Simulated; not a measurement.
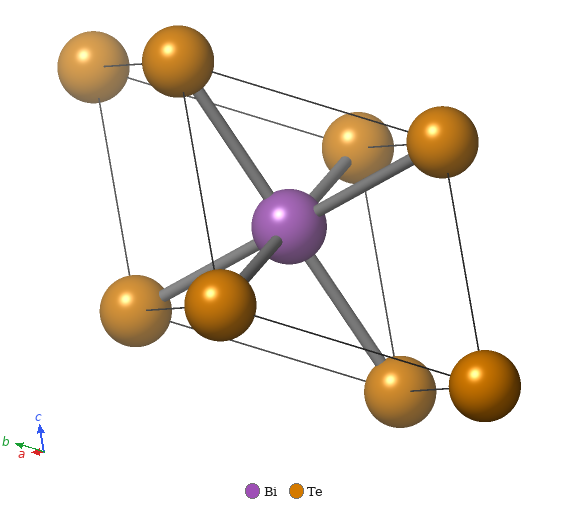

A ball-and-stick rendering, viewed from a general direction. Lines trace the edges of the simulation cell.

This input was run:
```yaml
crystal:
  lattice:
    - [0.0, 3.2292099617, 3.2292099617]
    - [3.2292099617, 0.0, 3.2292099617]
    - [3.2292099617, 3.2292099617, 0.0]
  atoms:
    - { symbol: Bi, position: [0.5, 0.5, 0.5] }
    - { symbol: Te, position: [0.0, 0.0, 0.0] }
basis:
  ecutwfc: 420
  ecutrho_ratio: 4
kpoints:
  mp_grid: { grid: [8, 8, 8] }
hamiltonian:
  xc: pbesol
scf:
  occupations: { method: gaussian, width: 0.05 }
output:
  forces: true
  stress: true
  eigenvalues: true
```

The numbers come from DFT PBEsol, scalar-relativistic, plane waves, PAW, using a kinetic-energy cutoff of 420 eV, 8×8×8 k-mesh, Gaussian smearing of 0.05 eV, no spin polarisation.

Question: Does it come out as a metal, or with a gap?

Answer: No gap: in this calculation bands cross the Fermi level.

Question: What is the computed pressure?

Answer: The computed pressure is -1.6 GPa (stretched: it would shrink).

Its origin is a structure type known for this compound. The cell was then set to another volume. The program was used for an electronic-structure calculation on it.

Run time: the PBEsol single point behind this (2 atoms in its input) took 1.4 s on 4 threads (processor not recorded). The program was a development build.
